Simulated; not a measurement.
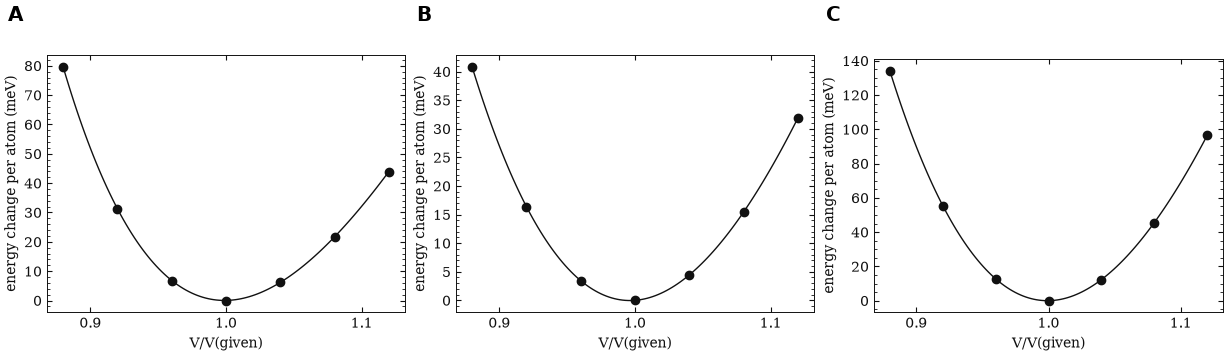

Each panel shows the energy change per atom against V/V(given) for one of these solids: Hf, P6_3/mmc (No. 194), 20.8 Å³/atom; Hg, Pm-3m (No. 221), 24.2 Å³/atom; Yb, Im-3m (No. 229), 29.3 Å³/atom.

Computed with an electronic-structure code: plane-wave DFT, scalar-relativistic PAW made under PBE with cores redone for the functional, no dispersion; the given relaxed cell is scaled uniformly, energy at zero smearing counts from the unscaled cell, pressure at the given Fermi-Dirac smearing is positive in compression. Level: LDA, no spin polarisation.

Which panel belongs to which solid?

Answer. A is Hg (energy change per atom from 0.00 meV to 79.52 meV, V0 24.22 Å³/atom, B0 53.4 GPa); B is Yb (energy change per atom from 0.00 meV to 40.78 meV, V0 29.16 Å³/atom, B0 27.2 GPa); C is Hf (energy change per atom from 0 meV to 134 meV, V0 20.82 Å³/atom, B0 121 GPa).

Run times: 21 timed runs behind this took 1.1 to 8.4 s of wall time each (median 2.5 s), on 2 to 4 threads (processor not recorded). The program was a development build.
